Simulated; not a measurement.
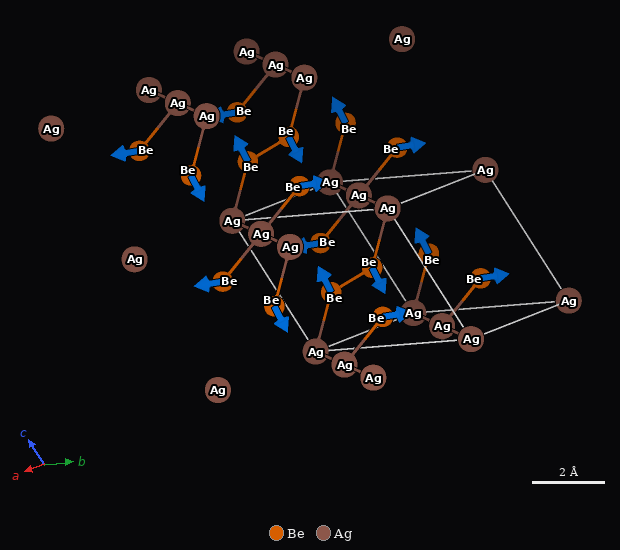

A relaxation of solid Be2Ag (built on the random type) (coarse preliminary run). The starting structure is drawn; blue arrows show the displacements (the part carried along by the change of the cell is left out), at their true length.

Style: ball-and-stick. Shown: the cell of the calculation, repeated 2 × 1 × 2 with one cell outlined, from a free direction.

Case: random cell with space group Ibam (No. 72).

All numbers below come from DFT PBE, scalar-relativistic, plane waves, PAW.

Input
```yaml
crystal:
  lattice:
    - [-2.2386453672, 2.9958560286, 2.7620404227]
    - [2.2386453672, -2.9958560286, 2.7620404227]
    - [2.2386453672, 2.9958560286, -2.7620404227]
  atoms:
    - { symbol: Be, position: [0.0629296018, 0.3741407963, 0.4370703982] }
    - { symbol: Be, position: [0.4370703982, 0.8741407963, 0.3112111945] }
    - { symbol: Be, position: [0.5629296018, 0.1258592037, 0.6887888055] }
    - { symbol: Be, position: [0.9370703982, 0.6258592037, 0.5629296018] }
    - { symbol: Ag, position: [0.5, 0.5, 0.0] }
    - { symbol: Ag, position: [0.0, 0.0, 0.0] }
basis:
  ecutwfc: 420
kpoints:
  mp_grid: { grid: [6, 6, 6] }
hamiltonian:
  xc: pbe
scf:
  occupations: { method: gaussian, width: 0.1 }
  lower_state_search: "off"
output:
  forces: true
  stress: true
  eigenvalues: true
relax:
  adjacent_minimum: "off"
  f_tol: 0.04
  max_steps: 70
  cell: { stress_tol: 0.4 }
```

Launched with:
```bash
dft run input.yaml --threads 1 --pin off --max-ram 2560MiB --backend cpu --events-out ev --progress --plain --runs-dir out
```

Q: Atoms of which element are displaced furthest, and by how much?

A: Beryllium: up to 0.91 Å, against 0.00 Å for silver.

Q: What happened in the run?

A: After 13 accepted moves (15 points after the start) the energy has fallen by 17.954 eV per cell of the calculation. The largest force component goes from 11 to 0.0021 eV/Å. Pressure: 66.44 GPa at the start and 0.01 GPa at the end. The SCF was repeated twice at an unchanged geometry on a basis and grid sized afresh for the cell, which shifted the energy by 24.5 meV per cell of the calculation at most. The largest moves relative to the cell, 0.91 Å, are those of Be1, Be2, Be3 and Be4. Be3 goes along [1 −1 0]. Ag stays in place. Cell: a = b = c 4.649 → 4.971 Å (+6.9 %), α 122.4° → 131.1°, β 99.8° → 88.0°, γ 107.1° → 112.2°. Volume +10.1 %. Some distances before and after: Be1–Be4 1.356 → 2.393 Å, Be1–Ag6 1.717 → 2.380 Å, Be1–Ag6 (another image) 2.827 → 2.380 Å, Be1–Ag5 2.679 → 2.380 Å. Among the angles between lasting bonds that change: Be4–Be1–Ag6 133.5° → 59.8°. The space group (tolerance 0.01 Å) goes from Ibam (No. 72) to Cmmm (No. 65).

The PBE cell relaxation behind this (6 atoms in its input) took 87 s (wall time) on one thread of Arm Neoverse V1, with a peak memory of 0.4 GiB. The host was shared, and the program was a development build.
